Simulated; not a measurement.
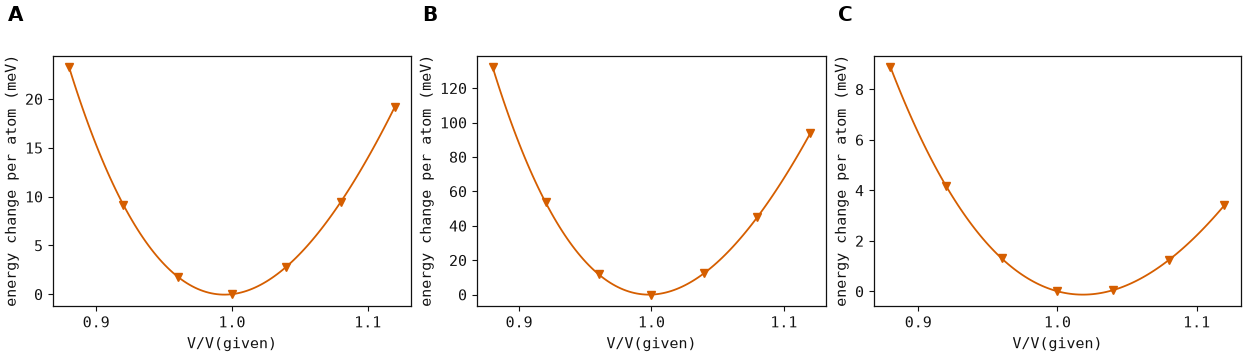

Each panel shows the energy change per atom against V/V(given) for one of these solids: Ba, Pm-3m (No. 221), 61.8 Å³/atom; Cs, Fd-3m (No. 227), 185.2 Å³/atom; Mo, Fd-3m (No. 227), 23.0 Å³/atom.

Method: plane-wave DFT, scalar-relativistic PAW made under PBE with cores redone for the functional, no dispersion; the given relaxed cell is scaled uniformly, energy at zero smearing counts from the unscaled cell, pressure at the given Fermi-Dirac smearing is positive in compression. Level: PBE, no spin polarisation.

### Which panel belongs to which solid?

A is Ba (energy change per atom from 0.00 meV to 23.26 meV, V0 61.48 Å³/atom, B0 7.58 GPa); B is Mo (energy change per atom from 0 meV to 132 meV, V0 22.99 Å³/atom, B0 107 GPa); C is Cs (energy change per atom from 0.00 meV to 8.88 meV, V0 188.6 Å³/atom, B0 0.686 GPa).

Run times: 21 timed runs behind this (PBE equation of state) needed 1.6 to 12 s of wall time each (median 3.4 s), on one thread of Intel Xeon Platinum 8259CL (Skylake/Cascade Lake). The hosts were shared with other jobs. The program was a development build.
